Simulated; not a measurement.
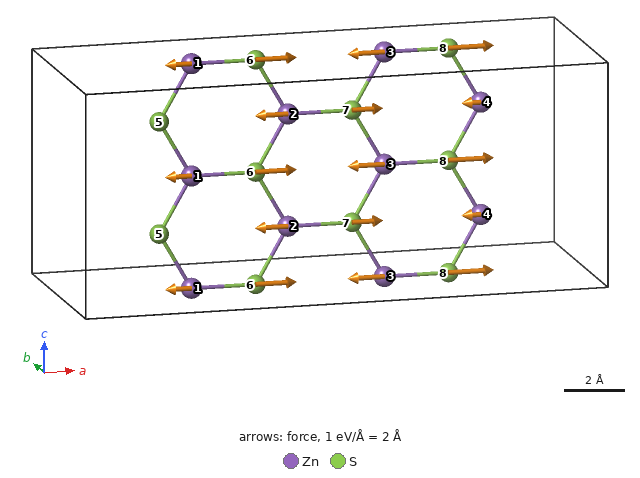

Starting geometry of a wire of composition ZnS with the computed forces as orange arrows. Style: ball-and-stick. Shown: the 2 repeat of the cell, with the vacuum cut short, slightly off an axis.

Case: zigzag ribbon, 4 formula units a period, edge spins parallel.

These are results of DFT PBE, scalar-relativistic, plane waves, PAW, not measurements. Set-up: plane-wave cutoff 420 eV; k-point mesh 1 × 1 × 14; occupations gaussian; smearing width 0.05 eV; collinear spin; cell relaxed at fixed a, b, alpha, beta, gamma; force threshold 0.02 eV/Å; at most 45 steps.

Q: What follows when this structure is relaxed?

A: It isn't relaxed: the largest force vector, on S8, is 0.79 eV/Å. The atoms end up moving mostly along the starting forces (cosine between the two patterns 0.87). The energy falls by 98.1 meV per cell of the calculation in 4 accepted moves (5 points after the start). The largest force component goes from 0.79 to 0.01 eV/Å. The SCF was repeated once at an unchanged geometry on a basis and grid sized afresh for the cell, which shifted the energy by 0.9 meV per cell of the calculation at most. The largest move relative to the layer's centre is that of Zn4, 0.10 Å. By element the largest moves are Zn 0.10 Å, S 0.07 Å. Along the periodic axis the drawn cell goes c 7.772 → 7.890 Å (+1.5 %). Some distances before and after: Zn1–S6 2.244 → 2.346 Å, Zn2–S7 2.244 → 2.332 Å, Zn4–S8 2.244 → 2.192 Å, Zn2–S6 2.244 → 2.221 Å. Bond angles that change, for instance: Zn4–S8–Zn4 120.0° → 128.3°, S8–Zn4–S8 120.0° → 128.3°, Zn3–S7–Zn3 120.0° → 125.2°. The run took 2.4 min on 4 threads of AMD EPYC 7B13 (Zen 3), on a shared host, peak memory 1.4 GiB.

Limits of the set-up: the k-point mesh is coarse for a cell with partly filled bands.
